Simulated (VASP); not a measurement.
MgCd3Te4: geometry relaxation (part 3 of 5)

Continued. System: MgCd3Te4 (Amm2, 16 atoms in the cell). Method: Kohn-Sham DFT of a periodic cell, PBEsol, VASP PAW PBE potentials, recommended, no spin polarisation (VASP 6.6.1); cutoff 600 eV, 4×4×4 k-mesh, Gaussian smearing of 0.03 eV. The structure was built on a prototype by a generator; it need not be a known phase.

Geometry of the input (Å; fractional positions):
```
-6.4235  6.4235  0.0000
-6.4235  0.0000  6.4235
0.0000  6.4235  6.4235
Mg 0.0000  0.0000  0.0000
Mg 0.5000  -0.0000  0.0000
Cd -0.0000  0.5000  0.0000
Cd -0.0000  0.0000  0.5000
Cd 0.5000  0.5000  0.0000
Cd 0.5000  -0.0000  0.5000
Cd -0.0000  0.5000  0.5000
Cd 0.5000  0.5000  0.5000
Te 0.8750  0.8750  0.3750
Te 0.3750  0.8750  0.3750
Te 0.8750  0.3750  0.3750
Te 0.8750  0.8750  0.8750
Te 0.3750  0.3750  0.3750
Te 0.3750  0.8750  0.8750
Te 0.8750  0.3750  0.8750
Te 0.3750  0.3750  0.8750
```

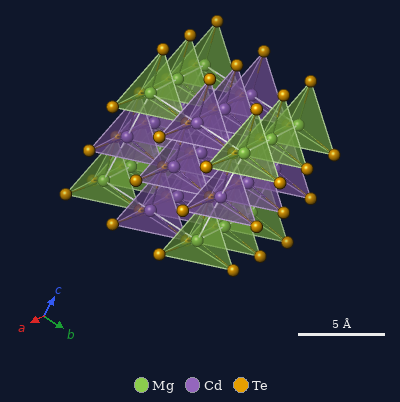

The input geometry (polyhedral view of the cell of the calculation, seen at an oblique angle; polyhedra are completed across the faces of the cell). An atom can appear more than once, as a periodic image.

**Parts of OUTCAR, continued**
```
  FREE ENERGIE OF THE ION-ELECTRON SYSTEM (eV)
  ---------------------------------------------------
  free  energy   TOTEN  =       -46.6886177524 eV

  energy  without entropy=      -46.6886177524  energy(sigma->0) =      -46.68861775

--------------------------------------- Ionic step        6  -------------------------------------------

 number of electron     123.9999992 magnetization

------------------------ aborting loop because EDIFF is reached ----------------------------------------

  FORCE on cell =-STRESS in cart. coord.  units (eV):
  Direction    XX          YY          ZZ          XY          YZ          ZX
  --------------------------------------------------------------------------------------
  -------------------------------------------------------------------------------------
  Total        0.1218264      0.1218264      0.0687771     -0.0255963     -0.0000000      0.0000000
  in kB        0.3587242      0.3587242      0.2025178     -0.0753697     -0.0000000      0.0000000
  external PRESSURE =       0.3066554 kB  Pullay stress =       0.0000000 kB

 VOLUME and BASIS-vectors are now :
 -----------------------------------------------------------------------------
  energy-cutoff  :      600.00
  volume of cell :      544.12
      direct lattice vectors                 reciprocal lattice vectors
    -6.482673002  6.482673002  0.000000000    -0.077128678  0.077128678 -0.077191040
    -6.480808747  0.001864255  6.477435737    -0.077173064 -0.077173064  0.077191040
    -0.001864255  6.480808747  6.477435737     0.077173064  0.077173064  0.077191040

 POSITION                                       TOTAL-FORCE (eV/Angst)
 -----------------------------------------------------------------------------------
     -6.48267      6.48267     12.94827        -0.000000      0.000000     -0.016884
     -9.72401      9.72401     12.94827         0.000000      0.000000     -0.016884
     -3.24641      6.47760      9.71610        -0.015992     -0.015992     -0.002648
     -6.47760      3.24641      9.71610         0.015992      0.015992     -0.002648
     -6.48775      9.71894      9.71610        -0.015992     -0.015992     -0.002648
     -9.71894      6.48775      9.71610         0.015992      0.015992     -0.002648
     -9.72401      9.72401      6.48168        -0.000000      0.000000      0.014238
     -6.48267      6.48267      6.48168        -0.000000      0.000000      0.014238
    -11.35689      8.09113      8.08376         0.009215      0.009215      0.017253
     -8.11555      4.84979      8.08376         0.009215      0.009215      0.017253
     -8.10334      8.10334      4.85839        -0.000000      0.000000     -0.000141
    -11.34468     11.34468     11.36373        -0.000000      0.000000     -0.026423
     -4.86200      4.86200      4.85839         0.000000      0.000000     -0.000141
     -8.10334      8.10334     11.36373         0.000000      0.000000     -0.026423
     -8.09113     11.35689      8.08376        -0.009215     -0.009215      0.017253
     -4.84979      8.11555      8.08376        -0.009215     -0.009215      0.017253
 -----------------------------------------------------------------------------------
    total drift:                               -0.000001      0.000001     -0.000103

  FREE ENERGIE OF THE ION-ELECTRON SYSTEM (eV)
  ---------------------------------------------------
  free  energy   TOTEN  =       -46.6909709688 eV

  energy  without entropy=      -46.6909709688  energy(sigma->0) =      -46.69097097

--------------------------------------- Ionic step        7  -------------------------------------------

 number of electron     123.9999992 magnetization

------------------------ aborting loop because EDIFF is reached ----------------------------------------

  FORCE on cell =-STRESS in cart. coord.  units (eV):
  Direction    XX          YY          ZZ          XY          YZ          ZX
  --------------------------------------------------------------------------------------
  -------------------------------------------------------------------------------------
  Total        0.1082847      0.1082847      0.0640517     -0.0187260     -0.0000000      0.0000000
  in kB        0.3187566      0.3187566      0.1885483     -0.0551235     -0.0000000      0.0000000
  external PRESSURE =       0.2753538 kB  Pullay stress =       0.0000000 kB

 VOLUME and BASIS-vectors are now :
 -----------------------------------------------------------------------------
  energy-cutoff  :      600.00
  volume of cell :      544.28
      direct lattice vectors                 reciprocal lattice vectors
    -6.482914798  6.482914798  0.000000000    -0.077125802  0.077125802 -0.077180368
    -6.481307772  0.001607026  6.478331367    -0.077164057 -0.077164057  0.077180368
    -0.001607026  6.481307772  6.478331367     0.077164057  0.077164057  0.077180368

 POSITION                                       TOTAL-FORCE (eV/Angst)
 -----------------------------------------------------------------------------------
     -6.48291      6.48291     12.95082         0.000000     -0.000000     -0.018255
     -9.72437      9.72437     12.95082         0.000000     -0.000000     -0.018255
     -3.24590      6.47847      9.71745        -0.016187     -0.016187     -0.002318
     -6.47847      3.24590      9.71745         0.016187      0.016187     -0.002318
     -6.48736      9.71993      9.71745        -0.016187     -0.016187     -0.002318
     -9.71993      6.48736      9.71745         0.016187      0.016187     -0.002318
     -9.72437      9.72437      6.48206        -0.000000     -0.000000      0.014780
     -6.48291      6.48291      6.48206        -0.000000     -0.000000      0.014780
    -11.35611      8.09263      8.08619         0.000633      0.000633      0.007695
     -8.11465      4.85118      8.08619         0.000633      0.000633      0.007695
     -8.10364      8.10364      4.85903        -0.000000     -0.000000      0.000099
    -11.34510     11.34510     11.36244         0.000000     -0.000000     -0.007379
     -4.86219      4.86219      4.85903        -0.000000     -0.000000      0.000099
     -8.10364      8.10364     11.36244         0.000000     -0.000000     -0.007379
     -8.09263     11.35611      8.08619        -0.000633     -0.000633      0.007695
     -4.85118      8.11465      8.08619        -0.000633     -0.000633      0.007695
 -----------------------------------------------------------------------------------
    total drift:                               -0.000001      0.000001     -0.000246

  FREE ENERGIE OF THE ION-ELECTRON SYSTEM (eV)
  ---------------------------------------------------
  free  energy   TOTEN  =       -46.6911092331 eV

  energy  without entropy=      -46.6911092331  energy(sigma->0) =      -46.69110923

--------------------------------------- Ionic step        8  -------------------------------------------

 number of electron     123.9999992 magnetization

------------------------ aborting loop because EDIFF is reached ----------------------------------------

  FORCE on cell =-STRESS in cart. coord.  units (eV):
  Direction    XX          YY          ZZ          XY          YZ          ZX
  --------------------------------------------------------------------------------------
  -------------------------------------------------------------------------------------
  Total       -0.0323516     -0.0323516     -0.0662769     -0.0119530     -0.0000000      0.0000000
  in kB       -0.0951251     -0.0951251     -0.1948776     -0.0351461     -0.0000000      0.0000000
  external PRESSURE =      -0.1283759 kB  Pullay stress =       0.0000000 kB

 VOLUME and BASIS-vectors are now :
 -----------------------------------------------------------------------------
  energy-cutoff  :      600.00
  volume of cell :      544.89
      direct lattice vectors                 reciprocal lattice vectors
    -6.486393113  6.486393113  0.000000000    -0.077084443  0.077084443 -0.077161763
    -6.484200398  0.002192715  6.479893405    -0.077136595 -0.077136595  0.077161763
    -0.002192715  6.484200398  6.479893405     0.077136595  0.077136595  0.077161763

 POSITION                                       TOTAL-FORCE (eV/Angst)
 -----------------------------------------------------------------------------------
     -6.48639      6.48639     12.95250         0.000000     -0.000000     -0.011165
     -9.72959      9.72959     12.95250         0.000000     -0.000000     -0.011165
     -3.24917      6.48042      9.71963        -0.008902     -0.008902     -0.002031
     -6.48042      3.24917      9.71963         0.008902      0.008902     -0.002031
     -6.49237      9.72361      9.71963        -0.008902     -0.008902     -0.002031
     -9.72361      6.49237      9.71963         0.008902      0.008902     -0.002031
     -9.72959      9.72959      6.48477        -0.000000      0.000000      0.008349
     -6.48639      6.48639      6.48477        -0.000000      0.000000      0.008349
    -11.36219      8.09699      8.08835         0.000555      0.000555      0.007451
     -8.11900      4.85379      8.08835         0.000555      0.000555      0.007451
     -8.10799      8.10799      4.86022         0.000000     -0.000000     -0.001268
    -11.35119     11.35119     11.36538         0.000000     -0.000000     -0.006756
     -4.86479      4.86479      4.86022         0.000000     -0.000000     -0.001268
     -8.10799      8.10799     11.36538         0.000000     -0.000000     -0.006756
     -8.09699     11.36219      8.08835        -0.000555     -0.000555      0.007451
     -4.85379      8.11900      8.08835        -0.000555     -0.000555      0.007451
 -----------------------------------------------------------------------------------
    total drift:                               -0.000001      0.000001     -0.000298

  FREE ENERGIE OF THE ION-ELECTRON SYSTEM (eV)
  ---------------------------------------------------
  free  energy   TOTEN  =       -46.6913260460 eV

  energy  without entropy=      -46.6913260460  energy(sigma->0) =      -46.69132605

--------------------------------------- Ionic step        9  -------------------------------------------

 number of electron     123.9999992 magnetization

 Free energy of the ion-electron system (eV)
  ---------------------------------------------------
  ext. energy  EPLUGINS =         0.00000000
  ---------------------------------------------------
  free energy    TOTEN  =       -46.69133191 eV

  energy without entropy =      -46.69133191  energy(sigma->0) =      -46.69133191

 E-fermi :   2.2294     XC(G=0):  -8.5742     alpha+bet : -7.5069

 val. band max:        2.0968196523   @ k =   0.0000   0.0000   0.0000
 cond. band min:       3.0676719770   @ k =   0.0000   0.0000   0.0000
 fundamental gap:      0.9708523247
 Fermi energy:         2.2294343333

 k-point     1 :       0.0000    0.0000    0.0000
  band No.  band energies     occupation
      1      -8.8799      2.00000
      2      -8.5013      2.00000
      3      -8.4791      2.00000
      4      -8.4449      2.00000
      5      -8.4227      2.00000
      6      -8.2982      2.00000
      7      -8.2507      2.00000
      8      -8.2141      2.00000
      9      -5.9934      2.00000
     10      -5.9836      2.00000
     11      -5.9825      2.00000
     12      -5.9464      2.00000
     13      -5.9428      2.00000
     14      -5.9228      2.00000
     15      -5.9089      2.00000
     16      -5.9062      2.00000
     17      -5.8883      2.00000
     18      -5.8855      2.00000
     19      -5.8520      2.00000
     20      -5.8428      2.00000
     21      -5.8373      2.00000
     22      -5.8156      2.00000
     23      -5.7613      2.00000
     24      -5.7606      2.00000
     25      -5.7587      2.00000
     26      -5.7582      2.00000
     27      -5.7562      2.00000
     28      -5.7522      2.00000
     29      -5.7320      2.00000
     30      -5.7303      2.00000
     31      -5.7300      2.00000
     32      -5.6444      2.00000
     33      -5.5863      2.00000
     34      -5.5701      2.00000
     35      -5.4764      2.00000
     36      -5.4166      2.00000
     37      -5.3395      2.00000
     38      -5.3271      2.00000
     39      -2.2052      2.00000
     40      -2.2044      2.00000
     41      -2.1713      2.00000
     42      -2.1595      2.00000
     43      -2.1343      2.00000
     44      -1.7304      2.00000
     45      -1.5023      2.00000
     46       0.3594      2.00000
     47       0.3672      2.00000
     48       0.3680      2.00000
     49       0.3683      2.00000
     50       0.3734      2.00000
     51       0.3741      2.00000
     52       1.2896      2.00000
     53       1.3152      2.00000
     54       1.3247      2.00000
     55       1.3505      2.00000
     56       1.4098      2.00000
     57       1.4237      2.00000
     58       1.4401      2.00000
     59       1.4403      2.00000
     60       2.0772      2.00000
     61       2.0794      2.00000
     62       2.0968      2.00000
     63       3.0677      0.00000
     64       3.9187      0.00000
     65       3.9301      0.00000
     66       4.2161      0.00000
     67       4.2803      0.00000
     68       4.5852      0.00000
     69       4.6322      0.00000
     70       4.6337      0.00000
     71       4.6472      0.00000
     72       5.0567      0.00000
     73       5.3349      0.00000
     74       6.8326      0.00000

 k-point     2 :       0.2500    0.0000    0.0000
  band No.  band energies     occupation
      1      -8.8196      2.00000
      2      -8.5384      2.00000
      3      -8.4667      2.00000
      4      -8.4528      2.00000
      5      -8.4054      2.00000
      6      -8.3174      2.00000
      7      -8.2616      2.00000
      8      -8.2381      2.00000
      9      -5.9759      2.00000
     10      -5.9726      2.00000
     11      -5.9560      2.00000
     12      -5.9452      2.00000
     13      -5.9335      2.00000
     14      -5.9290      2.00000
     15      -5.9138      2.00000
     16      -5.9038      2.00000
     17      -5.8965      2.00000
     18      -5.8931      2.00000
     19      -5.8678      2.00000
     20      -5.8315      2.00000
     21      -5.8230      2.00000
     22      -5.8084      2.00000
     23      -5.7696      2.00000
     24      -5.7692      2.00000
     25      -5.7641      2.00000
     26      -5.7608      2.00000
     27      -5.7580      2.00000
     28      -5.7537      2.00000
     29      -5.7406      2.00000
     30      -5.7362      2.00000
     31      -5.7348      2.00000
     32      -5.6916      2.00000
     33      -5.5877      2.00000
     34      -5.5528      2.00000
     35      -5.5326      2.00000
     36      -5.4468      2.00000
     37      -5.3531      2.00000
     38      -5.3491      2.00000
     39      -2.0835      2.00000
     40      -2.0595      2.00000
     41      -2.0250      2.00000
     42      -1.9917      2.00000
     43      -1.7963      2.00000
     44      -1.6001      2.00000
     45      -1.3169      2.00000
     46       0.1311      2.00000
     47       0.1328      2.00000
     48       0.1494      2.00000
     49       0.4883      2.00000
     50       0.4908      2.00000
     51       0.5000      2.00000
     52       0.7982      2.00000
     53       0.8222      2.00000
     54       0.8319      2.00000
     55       0.9649      2.00000
     56       1.1514      2.00000
     57       1.1918      2.00000
     58       1.2377      2.00000
     59       1.4728      2.00000
     60       1.4806      2.00000
     61       1.9566      2.00000
     62       1.9598      2.00000
     63       3.9121      0.00000
     64       4.1322      0.00000
     65       4.6088      0.00000
     66       4.6547      0.00000
     67       4.6897      0.00000
     68       4.7244      0.00000
     69       5.0359      0.00000
     70       5.1133      0.00000
     71       5.3025      0.00000
     72       5.5639      0.00000
     73       5.7715      0.00000
     74       6.7605      0.00000
```

The PBEsol cell relaxation behind this (16 atoms in its input) took 33 min on 4 MPI ranks of Intel Xeon Platinum 8488C (Sapphire Rapids). Command: `mpirun -np 4 vasp_std > vasp.out`. The host was shared with other jobs.
